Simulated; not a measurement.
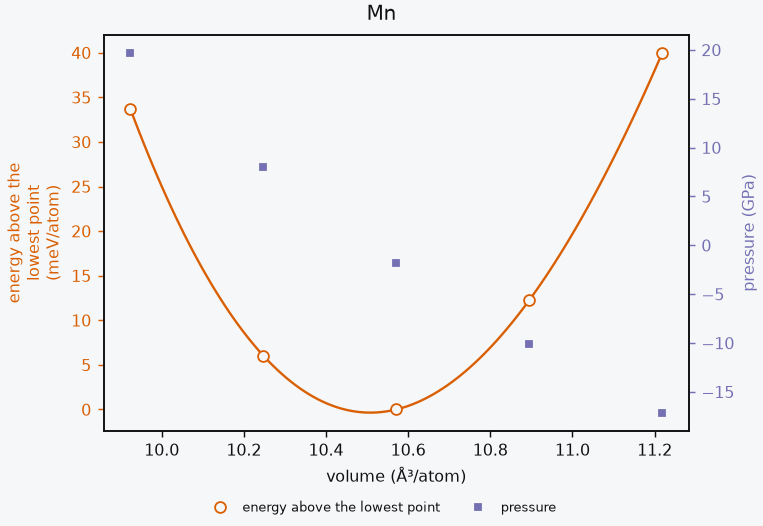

Plotted: energy above the lowest point and pressure against volume for Mn, space group Im-3m (No. 229) (one of a set of cubic test structures, which need not be the stable phase).

How it was computed, with a development build: equation of state of a cubic crystal from periodic Kohn-Sham density functional theory without spin, third-order Birch-Murnaghan fit to the free energies; pressure of the converged LAPW basis. Level: r2SCAN.

structure type bcc; atoms in cell 1; space group number 229; lattice centring body-centred primitive; k mesh 17×17×17; occupation method Fermi–Dirac; occupation width 0.1 eV; datasets all-electron LAPW; density tolerance 1e−09 eV; bands 12; dirac inner shells no; nucleus point; search for lower states default.

Give the fitted equation-of-state parameters.

Answer. A third-order Birch–Murnaghan fit gives V0 = 10.51 Å³/atom, B0 = 303 GPa and B′ = 4.4.

How does the pressure vary with volume?

Answer. It falls from 19.7 GPa at volume 9.92 Å³/atom to −17.1 GPa at 11.22 Å³/atom, and changes sign near 10.51 Å³/atom.

Note: cubic model structure, not the ambient form; modest k-mesh, values are not fully converged in k; no spin polarisation, a magnetic state may lie lower.
